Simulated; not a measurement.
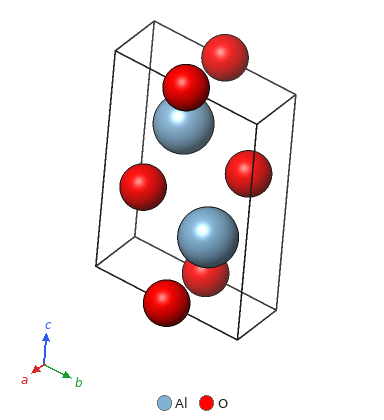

Spheres-only drawing of the structure, looking slightly off an axis. The edges of the cell (the run's own, in a reduced setting) are marked.

```xyz
5
Lattice="2.7991 0.0000 0.0000 0.0000 -3.7366 0.0000 -1.3996 1.8683 -4.4019" Properties=species:S:1:pos:R:3 pbc="T T T"
Al    0.0000    0.0000   -3.0332
Al    1.3996   -1.8683   -1.3688
O     0.0000   -1.8683    0.0000
O     0.0000   -1.8683   -2.6730
O     1.3996    0.0000   -1.7289
```

Theory: DFT PBE, scalar-relativistic, plane waves, PAW. Numerical settings: wavefunction cutoff 420 eV, k-points about 0.28 Å⁻¹ apart, Gaussian smearing of 0.02 eV, no spin polarisation.

Q: How are the electrons shared out in a Bader analysis?

A: Al +2.55 e; O -1.70 e.

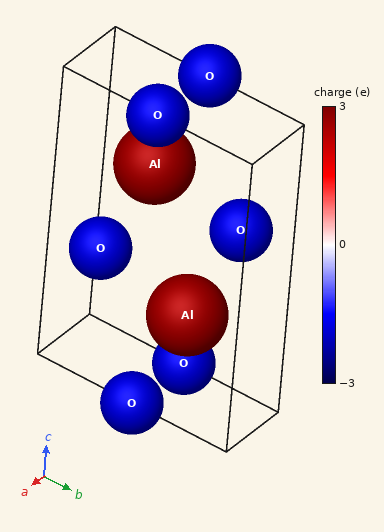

The atoms coloured by those charges.

The structure comes from a structure type filled with these elements by a generator (whether the compound takes this form wasn't checked). Earlier steps of the study may have refined or changed the cell and positions. An electronic-structure calculation with the program was run on it.

Run time: the PBE single point behind this (5 atoms in its input) needed 60 s of wall time on one thread of Arm Neoverse V2, with a peak memory of 0.55 GiB. Launch command: `dft run input.yaml --threads 1 --pin off --max-ram 3072MiB --backend cpu --events-out ev --progress --plain --runs-dir out`. The host was shared, and the program was a development build.
